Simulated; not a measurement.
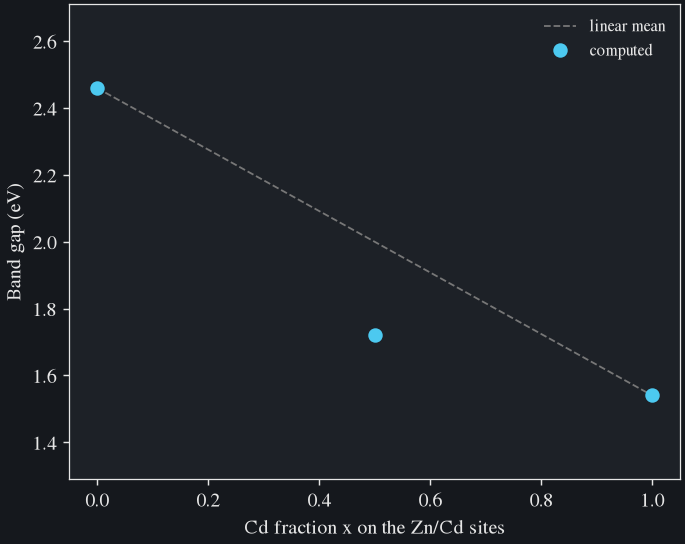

Band gap against composition for ordered alloys between ZnSe (x = 0) and CdSe (x = 1) on the wurtzite lattice, each cell relaxed with r2SCAN. Gaps are the smallest over the k points computed, and direct or indirect in the zone of each ordered cell. Computed with an electronic-structure code: HSE06, built-in PAW set, no spin polarisation, no spin-orbit coupling.

Question: How large is the bowing?

Answer: With b = (linear mean − gap)/[x(1 − x)], the cells give 1.1 eV for ZnCdSe2 (P3m1).

| cell | x | atoms | space group | volume (Å³/atom) | gap (eV) | kind |
| --- | --- | --- | --- | --- | --- | --- |
| ZnSe | 0.00 | 4 | P6_3mc | 22.75 | 2.46 | direct |
| ZnCdSe2 | 0.50 | 4 | P3m1 | 25.72 | 1.72 | direct |
| CdSe | 1.00 | 4 | P6_3mc | 28.87 | 1.54 | direct |

The end compounds differ by 8.3 % in lattice parameter (cube root of the volume). Small ordered cells aren't random alloys; their gaps depend on the ordering. Spin-orbit coupling is left out, which matters for Se. The PAW data sets were made with another functional. ZnSe: the k mesh is thin for exact exchange. The usual form of ZnSe is zincblende. ZnCdSe2: the cell was built by a generator and needn't be a form met in nature.

Timing: 3 timed runs behind this (HSE06 single point; inputs of 4 atoms) needed 3 to 7.5 min of wall time each, on 2 to 4 threads of Arm Neoverse N1 or Intel Xeon at 2.7 GHz (where recorded). Some hosts were shared, so the times are rough. The program was a development build.
